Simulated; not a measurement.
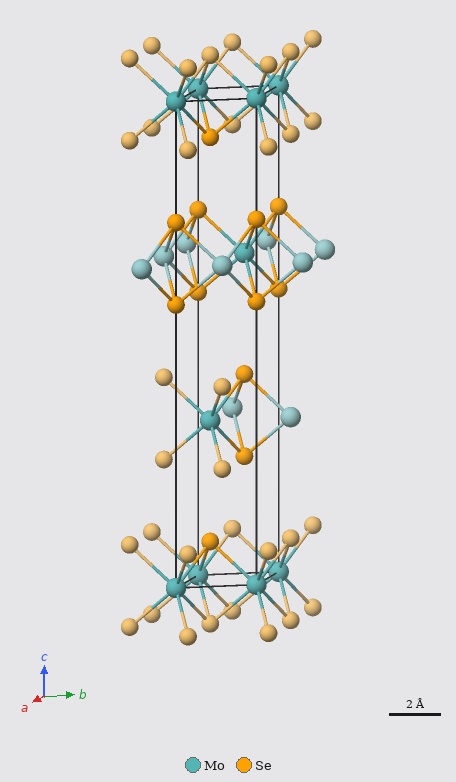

The input geometry (ball-and-stick view of the cell 3 times as large as that of the calculation, set on its symmetry axes, seen slightly off an axis; neighbours outside the cell are drawn fainter). An atom can appear more than once, as a periodic image. Near neighbours in the periodic cell (some may lie outside the picture): Mo has 6 Se at 2.53 Å; Se has 3 Mo at 2.53 Å.

Run report: MoSe2, single-point calculation

- system: MoSe2 (R3m, 3 atoms in the cell)
- method: DFT, LDA, plane waves, PAW, no spin polarisation

The structure was built on a prototype by a generator. Some settings of this run were made unusual or wrong on purpose. The geometry comes from this level: r2scan-rvv10.

Input file
```yaml
crystal:
  lattice:
    - [1.6541560066, 0.9550274157, 6.5331238605]
    - [-1.6541560066, 0.9550274157, 6.5331238605]
    - [0.0, -1.9100548314, 6.5331238605]
  atoms:
    - { symbol: Mo, position: [-2.18107e-05, -2.18107e-05, -2.18107e-05] }
    - { symbol: Se, position: [0.4178292491, 0.4178292491, 0.4178292491] }
    - { symbol: Se, position: [0.2488592284, 0.2488592284, 0.2488592284] }
kpoints:
  mp_grid: { grid: [6, 6, 6] }
hamiltonian:
  xc: lda
scf:
  occupations: { method: fixed }
output:
  optics:
    e_range: [2, 30]
    de: 0.1
    sigma: 5
    scissors: 1.0
    scheme: fermi_dirac
    bands: { spectra_wanted_up_to: 30 }
```

Launch command:
```bash
dft run input.yaml --threads 4 --pin off --max-ram 3686MiB --backend cpu --events-out ev --progress --plain --runs-dir out
```

The program's output
```
basis.fft_grid_basis auto: the FFT boxes are laid along the combinations [[1, 0, -1], [0, 1, -1], [0, 0, 1]] of the cell's own vectors, 3.308, 3.308 and 6.807 Å long. The dense box has 24×24×48 points. Along the cell's own vectors, as sized, it would have 48×48×48, 4.00 times as many. Of the 6 symmetry operations that the crystal satisfies within crystal.symmetry.tolerance (time reversal apart; of a slab, those that keep its plane) the dense box along the cell's own vectors carries 6, and the one as laid loses 4 of those. basis.fft_grid_basis: typed keeps the cell's own vectors: state it where this run's energies or levels are differenced outside the engine with another run's, or held beside a run that keeps those vectors.
Engine: dft, aarch64-unknown-linux-gnu
Pseudopotentials: kind: paw
Pseudopotential: Mo, paw, valence charge 14, recommended cutoff 420 eV (normal), Mo.paw
Pseudopotential: Se, paw, valence charge 16, recommended cutoff 420 eV (normal), Se.paw
Functional definition: SPW92
  exchange = slater_x
  correlation = pw_c
Crystal: 3 atoms, lattice volume = 61.925 Å³
Basis set: ecut = 420 eV, 1239 PW (Γ), FFT grids on a1−a3, a2−a3, a3
Bands: 28, of which v1, the nominal top of the filled ones, is band 23 counted from 1 (22 counted from 0)
Symmetry: 6 space group operations
Space group: R3m (ITA 160), of the structure as read, at distance tolerance 4.0e-5 Å
k-points: 32 of 216 (time reversal used)
Non-local potential: Mo, projectors of the file, l = 0: 3, l = 1: 2, l = 2: 2, l = 3: 1
Non-local potential: Se, projectors of the file, l = 0: 2, l = 1: 2, l = 2: 3, l = 3: 1
PAW form: soft (Blöchl's): semilocal exchange-correlation on the pseudo side does not see the compensation charge
PAW frozen core: Mo, regenerated for the run's functional, and the local potential with it (the file was generated under x = pbe(κ = 0.804, μ = 0.2195149727645171), c = pbe(β = 0.06672455060314922))
PAW frozen core: Se, regenerated for the run's functional, and the local potential with it (the file was generated under x = pbe(κ = 0.804, μ = 0.2195149727645171), c = pbe(β = 0.06672455060314922))
PAW one-centre angular grid: Mo, 590 points (default); XC on 64 Gauss nodes
PAW one-centre angular grid: Se, 590 points (default); XC on 64 Gauss nodes
Initial density: superposition of atomic densities (neutral atoms: chi_scale 0, normalization atom), corrected by the library's trained network
Initial wavefunctions: pseudopotential atomic-orbital guess
Functional: x = slater, c = lda
SCF iter   1: F=—  HF=-15611.517097 eV  |F-HF|=—  |Δ(HF+E_count)|=         —  Δρ=7.23e-3  dr2=1.77e-2  ethr=1.77e-3  ⟨swp⟩=4.6  Hψ=3075  notcnv=0  defer=73
preconditioner: auto → Resta (q_TF=auto, 2.596 Å⁻¹)  ε∞=6.5  [insulator: Δε(μ)=0.884 eV  Ē_g=8.548 eV  n_scr=22 (ndim 8)  ℏωp=20.0 eV  f_vac=0.056  ε∞_Penn≈6.5]
SCF iter   2: F=—  HF=-15611.517310 eV  |F-HF|=—  |Δ(HF+E_count)|=   2.13e-4  Δρ=3.76e-3  dr2=4.28e-3  ethr=3.85e-5  ⟨swp⟩=2.0  Hψ=1429  notcnv=0  defer=96
SCF iter   3: F=—  HF=-15611.517388 eV  |F-HF|=—  |Δ(HF+E_count)|=   7.78e-5  Δρ=2.00e-3  dr2=1.20e-3  ethr=9.30e-6  ⟨swp⟩=2.4  Hψ=1176  notcnv=0  defer=96
SCF iter   4: F=—  HF=-15611.517445 eV  |F-HF|=—  |Δ(HF+E_count)|=   5.70e-5  Δρ=2.56e-4  dr2=2.70e-5  ethr=2.62e-6  ⟨swp⟩=2.1  Hψ=1151  notcnv=0  defer=71
SCF iter   5: F=—  HF=-15611.517448 eV  |F-HF|=—  |Δ(HF+E_count)|=   3.42e-6  Δρ=8.93e-5  dr2=7.31e-6  ethr=5.87e-8  ⟨swp⟩=2.4  Hψ=1518  notcnv=0  defer=32
SCF iter   6: F=—  HF=-15611.517447 eV  |F-HF|=—  |Δ(HF+E_count)|=   8.51e-7  Δρ=1.88e-5  dr2=4.76e-7  ethr=1.59e-8  ⟨swp⟩=2.7  Hψ=1479  notcnv=0  defer=32
SCF iter   7: F=—  HF=-15611.517450 eV  |F-HF|=—  |Δ(HF+E_count)|=   2.58e-6  Δρ=6.57e-6  dr2=6.69e-8  ethr=1.03e-9  ⟨swp⟩=2.0  Hψ=1539  notcnv=0  defer=32
SCF iter   8: F=—  HF=-15611.517450 eV  |F-HF|=—  |Δ(HF+E_count)|=   1.47e-8  Δρ=2.49e-6  dr2=8.06e-9  ethr=1.45e-10  ⟨swp⟩=2.0  Hψ=1568  notcnv=0  defer=32
SCF iter   9: F=—  HF=-15611.517450 eV  |F-HF|=—  |Δ(HF+E_count)|=  9.24e-10  Δρ=8.58e-7  dr2=4.78e-10  ethr=1.75e-11  ⟨swp⟩=2.0  Hψ=1524  notcnv=0  defer=32
SCF iter  10: F=—  HF=-15611.517450 eV  |F-HF|=—  |Δ(HF+E_count)|=  2.66e-10  Δρ=1.97e-7  dr2=2.98e-11  ethr=1.04e-12  ⟨swp⟩=2.0  Hψ=1047  notcnv=0  defer=32
SCF iter  11: F=-15611.517450 eV  HF=-15611.517450 eV  |F-HF|=0.00e0  |Δ(HF+E_count)|=  9.09e-12  Δρ=5.70e-8  dr2=2.07e-12  ethr=1.00e-12  ⟨swp⟩=9.0  Hψ=3006  notcnv=0
SCF 1 converged in 11 iterations: F = -15611.517450 eV  dr2 = 2.07e-12
  greatest PAW one-centre occupation: 1.000 electrons in one spin orbital (limit 2), on the Se atom at site 1 (counted from 0), in its partial waves of l = 2
```

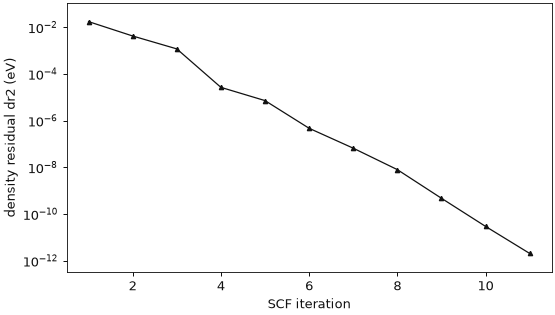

Convergence of the self-consistent field: density residual dr2 against the SCF iteration. The residual falls at every step.

```
NSCF: frozen V_eff on 32 k-points
Optics k sum: 0 of 32 k-points
Optics k sum: 2 of 32 k-points
Optics k sum: 4 of 32 k-points
Optics k sum: 5 of 32 k-points
Optics k sum: 7 of 32 k-points
Optics k sum: 8 of 32 k-points
Optics k sum: 10 of 32 k-points
Optics k sum: 12 of 32 k-points
Optics k sum: 13 of 32 k-points
Optics k sum: 15 of 32 k-points
Optics k sum: 16 of 32 k-points
Optics k sum: 18 of 32 k-points
Optics k sum: 20 of 32 k-points
Optics k sum: 21 of 32 k-points
Optics k sum: 23 of 32 k-points
Optics k sum: 24 of 32 k-points
Optics k sum: 26 of 32 k-points
Optics k sum: 28 of 32 k-points
Optics k sum: 29 of 32 k-points
Optics k sum: 31 of 32 k-points
Optics k sum: 32 of 32 k-points
Optics k sum: 0 of 32 k-points
Optics k sum: 2 of 32 k-points
Optics k sum: 4 of 32 k-points
Optics k sum: 5 of 32 k-points
Optics k sum: 7 of 32 k-points
Optics k sum: 8 of 32 k-points
Optics k sum: 10 of 32 k-points
Optics k sum: 12 of 32 k-points
Optics k sum: 13 of 32 k-points
Optics k sum: 15 of 32 k-points
Optics k sum: 16 of 32 k-points
Optics k sum: 18 of 32 k-points
Optics k sum: 20 of 32 k-points
Optics k sum: 21 of 32 k-points
Optics k sum: 23 of 32 k-points
Optics k sum: 24 of 32 k-points
Optics k sum: 26 of 32 k-points
Optics k sum: 28 of 32 k-points
Optics k sum: 29 of 32 k-points
Optics k sum: 31 of 32 k-points
Optics k sum: 32 of 32 k-points
NSCF: frozen V_eff on 1 k-points
NSCF: frozen V_eff on 1 k-points
NSCF: frozen V_eff on 1 k-points
output.optics: what the bands over the 144 summed would add to eps1, eps2 and the energy-loss function is held between a lower and an upper bound (2 Lanczos steps). eps1, eps2 and their loss function (loss_summed_bands) are given on every row as the summed bands alone make them. Along an axis, on a row where the two bounds hold the loss function to about 1 % of the greater of itself and 0.5 % of |1/eps|, its cell (loss_completed) is given, with the completed eps1 and eps2 that it is formed of (a cell that is left empty reads nan in the table and null in the record). The two bounds hold it so along every axis on all 281 rows up to 30.000 eV. The run works to bound the rows up to 30.000 eV and no higher ones: a peak of the loss function over that energy may be left empty with no warning. To have the run work for it, set output.optics.bands.spectra_wanted_up_to to a higher energy. perfect_screening_sum, loss_f_sum_n_eff and, beside carriers, perfect_screening_limit are those of loss_summed_bands: over the bounded function the two sums would run over rows that are not all bounded, and lack what the bands left out lay past the top of the energy grid. Bounded is said of the bands left out alone, which are those that the basis at basis.ecutwfc holds: it says nothing of that cutoff, of the k-point mesh, of what the sum inside its cells errs by (eps2_relative_error), of the factors of all_electron_strengths, nor of how far the SCF is converged. The bands left out are taken at the k-points, and what their mean over the points' cells stands off that by is in neither bound: the run's estimate of it, which the test of a row counts in, is 0.01 % of |eps| at the most among the values given; where the mean stood off by over 0.5 % the points' spread read 0.1 to 3 times that
SCF converged after 11 iterations
Free energy (F): -15611.517450 eV
Harris-Foulkes:  -15611.517450 eV  (|F-HF|=0.00e0)
Internal energy: -15611.517450 eV  (E = F + TS)
E sigma→0 (E₀):  -15611.517450 eV
Fermi energy:    11.751544 eV
--- Per-component energies (eV) ---
  E_band       = -847.700281
  E_kinetic    = 680.554588
  E_local      = -6085.451374  (includes V_loc(G=0)·N_el)
  E_nonlocal   = -1029.597205
  E_hartree    = 2867.366936
  E_xc         = -390.446904
  E_vxc        = -426.728592  (∫ρ·V_xc dr)
  E_paw        = -6743.759615  (= ΣΔE_a)
  E_vpaw       = 278.789641  (= ΣTr[D̂ρ^β])
  E_aug_tail   = -0.001181  (compensation charges beyond the density's cutoff)
  E_ewald      = -4915.090236
  E_core_change = 4.907541  (= ΣΔE_core)
  E_smearing   = -0.000000  (= −TS)
  E_closure    = -0.000000  (closes the sum)
  Σ components = -15611.517450   (vs F -15611.517450, Δ=0.00e0)
--- Band table (eV; the first three rows and the last of 32) ---
  k-point 0: bands = ["-49.3209", "-36.1664", "-36.1664", "-36.1647", "-36.1647", "-36.1321", "-36.1321", "-36.1287", "-36.1287", "-36.1182", "-36.1137", "-23.5372", "-23.3499", "-23.3499", "-3.0590", "-1.7207", "5.3637", "9.1671", "9.1671", "10.1426", "10.1426", "10.6918", "10.9036", "14.1372", "14.1372", "14.5283", "14.5283", "16.7440"]
  k-point 1: bands = ["-49.3154", "-36.1664", "-36.1654", "-36.1646", "-36.1636", "-36.1323", "-36.1322", "-36.1291", "-36.1289", "-36.1177", "-36.1132", "-23.5230", "-23.4147", "-23.3646", "-2.6875", "-1.5534", "5.8193", "8.3207", "9.0026", "9.5357", "9.6092", "10.6554", "10.9756", "13.2595", "13.9346", "14.0558", "14.5897", "18.1953"]
  k-point 2: bands = ["-49.3042", "-36.1663", "-36.1645", "-36.1634", "-36.1616", "-36.1329", "-36.1325", "-36.1297", "-36.1291", "-36.1167", "-36.1122", "-23.5420", "-23.4945", "-23.3939", "-1.7999", "-1.1647", "6.2102", "7.1741", "7.5417", "8.8193", "10.0270", "10.3035", "10.3424", "13.0506", "13.4213", "14.8218", "15.0632", "18.2354"]
  k-point 31: bands = ["-49.3209", "-36.1664", "-36.1664", "-36.1647", "-36.1647", "-36.1321", "-36.1321", "-36.1287", "-36.1287", "-36.1181", "-36.1138", "-23.5372", "-23.3499", "-23.3499", "-2.8139", "-2.0924", "6.3995", "8.4623", "9.1511", "9.1511", "10.1701", "10.1701", "11.7515", "14.2502", "14.2502", "14.3855", "14.3855", "17.3328"]
```

File optics_head.txt
```
# E[eV]	eps2_xx	eps2_yy	eps2_zz	eps2_xy	eps2_xz	eps2_yz	eps1_xx	eps1_yy	eps1_zz	eps1_xy	eps1_xz	eps1_yz	loss_summed_bands_xx	loss_summed_bands_yy	loss_summed_bands_zz	eps1_completed_xx	eps1_completed_yy	eps1_completed_zz	eps2_completed_xx	eps2_completed_yy	eps2_completed_zz	loss_completed_xx	loss_co
# format = dft-optics/6
# eps_inf(xx yy zz) = 5.847462 5.847462 5.613598
# eps_inf_bands = all
# eps_inf_summed_bands(xx yy zz) = 5.835589 5.835589 5.601732
# eps_inf_completed(xx yy zz) = 5.847462 5.847462 5.613598
# k_sum = mesh_cells
# eps2_relative_error = 0.0011
# eps_inf_relative_error = 0.0039
# f_sum_n_eff(xx yy zz) = 30.887057 30.887057 30.877482 of n_electrons = 46.000000
# f_sum_n_eff_momentum_only(xx yy zz) = 22.559750 22.559750 22.511631
# loss_f_sum_n_eff(xx yy zz) = 34.131765 34.131765 33.658979
# perfect_screening_sum(xx yy zz) = 0.828638 0.828638 0.821484
# perfect_screening_sum_on_rows(xx yy zz) = 0.828638 0.828638 0.821484
# the maxima of the summed bands' own loss function (the loss_summed_bands columns) are measured between the rows too: peak_sampling_summed_bands says what part of their heights the rows count for, and missed_extrema_summed_bands lists those of which they count for under four fifths, the half width
# peak_sampling_summed_bands_xx(least_part_sampled least_sampled_at_ev n_extrema n_missed) = 9.999999e-1 27.79834440512697 1 0
# peak_sampling_summed_bands_yy(least_part_sampled least_sampled_at_ev n_extrema n_missed) = 9.999999e-1 27.798344405127228 1 0
# peak_sampling_summed_bands_zz(least_part_sampled least_sampled_at_ev n_extrema n_missed) = 9.999475e-1 27.851407383779076 1 0
# peak_sampling_completed and missed_extrema_completed say the same of the loss function that is bounded in the bands left out (the loss_completed columns), of its maxima between two points that are bounded alone
# peak_sampling_completed_xx(least_part_sampled least_sampled_at_ev n_extrema n_missed) = 9.999934e-1 27.681373770907733 1 0
# peak_sampling_completed_yy(least_part_sampled least_sampled_at_ev n_extrema n_missed) = 9.999934e-1 27.681373770907555 1 0
# peak_sampling_completed_zz(least_part_sampled least_sampled_at_ev n_extrema n_missed) = 9.999697e-1 27.73691905866381 1 0
# n_bands = 144
# n_bands_set_by = photon_energy
# the loss_summed_bands columns' heights are not shown to be converged in n_bands (drawn for output.optics.bands)
# valid_up_to_ev = 27.781323
# loss_band_truncation_warned_of = loss_summed_bands_xx loss_summed_bands_yy loss_summed_bands_zz
# least_direct_gap_ev = 1.455458e0 at k(fractional) = 0.166667 -0.500000 -0.166667, k_point = 24, channel = 0, bands = 22 23 (counted from 0)
# evaluated_top_ev = 243.400000
# all_electron_strengths = true
# band_completion = completed
# the eps1, eps2 and loss_summed_bands columns, and eps_inf_summed_bands or eps1_interband_at_0, are the summed bands' own on every row. eps_inf is eps_inf_completed where that is given along all three axes. loss_summed_bands is the loss function of that eps1 and eps2 (beside carriers the total's).
# response = whole
# tolerance = 0.01
# method = lanczos_chains
# lanczos_steps = 2
# chains_run = together
# ended_by = wanted_rows_settled
# boundable_up_to_ev = 42.781323
# wanted_up_to_ev = 30.000000
# the run works to bound the rows up to wanted_up_to_ev and no higher ones, so that a peak of the completed columns over that energy may read nan with no warning: a higher spectra_wanted_up_to under output.optics.bands (a deck at auto types it in the place of auto) has the run work for it too
# change_inside_cells = 0.0001 (estimated)
# the bands left out are taken at the k-points, and what their mean over the points' cells stands off that by is in neither bound: this much, as a part of |eps| at the most among the values given, which the test of a row counts in (under method = linear_solves it holds an estimate of how far a sum a
# bound_at_0(xx yy zz) = bounded bounded bounded
# rows_by_bound_xx(bounded bounds_too_wide limited_by_band_error limited_by_mesh_spread above_boundable_range not_finite) = 281 0 0 0 0 0
# rows_by_bound_yy(bounded bounds_too_wide limited_by_band_error limited_by_mesh_spread above_boundable_range not_finite) = 281 0 0 0 0 0
# rows_by_bound_zz(bounded bounds_too_wide limited_by_band_error limited_by_mesh_spread above_boundable_range not_finite) = 281 0 0 0 0 0
# bounded_ranges_ev_xx = 2.000000-30.000000
# bounded_ranges_ev_yy = 2.000000-30.000000
# bounded_ranges_ev_zz = 2.000000-30.000000
```

Outcome

```tsv
quantity	value
outcome	converged
space group (tolerance 0.01 Å)	R3m (160)
electrons treated	46
free energy	−15611.5174 eV
Fermi energy	11.752 eV
gap on the k-point mesh	0.89 eV
hardware	4 threads of Arm Neoverse V1, 24 GiB of memory available, shared host
wall time	57 s (CPU time 3.7 min)
peak memory	1 GiB
```

Some settings of this run were drawn to be unusual or wrong. It converged; results that depend on the unusual settings are not reference values.
